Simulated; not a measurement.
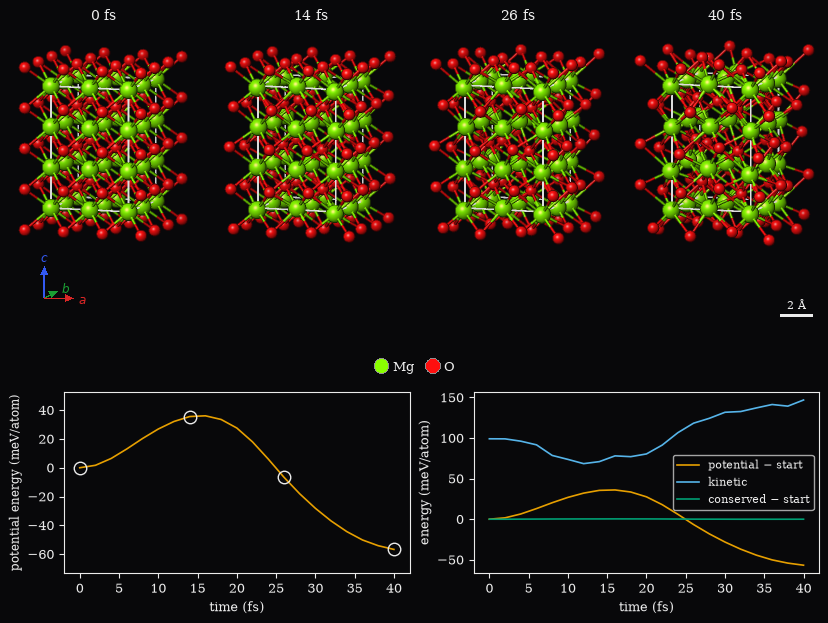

Molecular dynamics of a 24-atom cell of MgO (built on the CsCl type), 40 fs long. Frames and the history of the run. The picture is a ball-and-stick view of the simulation cell, seen slightly off an axis. Bonds to atoms that aren't drawn are left out.

Computed with DFT, PBE, plane waves, PAW. Run with plane-wave cutoff 420 eV; k-point mesh 4 × 4 × 2; Fermi-Dirac smearing 0.069 eV; Langevin thermostat and barostat (NPT); set temperature 800 K; time step 2 fs.

Input file:
```yaml
crystal:
  lattice:
    - [5.246698257, 0.0, 0.0]
    - [0.0, 5.246698257, 0.0]
    - [0.0, 0.0, 7.8700473855]
  atoms:
    - { symbol: Mg, position: [0.0, 0.0, 0.0] }
    - { symbol: O, position: [0.25, 0.25, 0.1666666667] }
    - { symbol: Mg, position: [0.0, 0.0, 0.3333333333] }
    - { symbol: O, position: [0.25, 0.25, 0.5] }
    - { symbol: Mg, position: [0.0, 0.0, 0.6666666667] }
    - { symbol: O, position: [0.25, 0.25, 0.8333333333] }
    - { symbol: Mg, position: [0.0, 0.5, 0.0] }
    - { symbol: O, position: [0.25, 0.75, 0.1666666667] }
    - { symbol: Mg, position: [0.0, 0.5, 0.3333333333] }
    - { symbol: O, position: [0.25, 0.75, 0.5] }
    - { symbol: Mg, position: [0.0, 0.5, 0.6666666667] }
    - { symbol: O, position: [0.25, 0.75, 0.8333333333] }
    - { symbol: Mg, position: [0.5, 0.0, 0.0] }
    - { symbol: O, position: [0.75, 0.25, 0.1666666667] }
    - { symbol: Mg, position: [0.5, 0.0, 0.3333333333] }
    - { symbol: O, position: [0.75, 0.25, 0.5] }
    - { symbol: Mg, position: [0.5, 0.0, 0.6666666667] }
    - { symbol: O, position: [0.75, 0.25, 0.8333333333] }
    - { symbol: Mg, position: [0.5, 0.5, 0.0] }
    - { symbol: O, position: [0.75, 0.75, 0.1666666667] }
    - { symbol: Mg, position: [0.5, 0.5, 0.3333333333] }
    - { symbol: O, position: [0.75, 0.75, 0.5] }
    - { symbol: Mg, position: [0.5, 0.5, 0.6666666667] }
    - { symbol: O, position: [0.75, 0.75, 0.8333333333] }
kpoints:
  mp_grid: { grid: [4, 4, 2] }
hamiltonian:
  xc: pbe
scf:
  occupations: { method: fermi_dirac, width: 0.069 }
md:
  ensemble: npt_langevin
  temperature: 800
  timestep: 2.0
  n_steps: 20
  initial_velocities: maxwell_boltzmann
  seed: 2296
```

Run as
```bash
dft run input.yaml --threads 4 --pin off --max-ram 3686MiB --backend cpu --events-out ev --progress --plain --runs-dir out
```

Describe the run.

Answer. In the second half of the run the atoms are, in the root-mean-square, this far from where they began (common drift taken out): O 0.31 Å, Mg 0.16 Å. The run lasts only 40 fs, too short to tell vibration from diffusion. Over the second half the temperature averages 950 K (spread ±159 K). The potential energy still changes at the end, so equilibrium isn't shown. The potential energy in the second half lies on average 22.1 meV per atom below the first frame. The mean pressure there is 10.0 GPa. The volume ends +5.2 % from the start. The conserved quantity stays between −0.042 and 0.38 meV per atom of its start. A straight-line fit has a slope that amounts to −0.2 meV per atom over 40 fs (0.2 % of the mean kinetic energy), and the ripple about it is 0.5 % of the kinetic energy's fluctuation. With a drift under 2 % and a ripple under 7 %, the integration is accurate.

Cost: 6.8 min on 4 threads of Arm Neoverse N1, with other jobs on the host, peak memory 1.2 GiB.
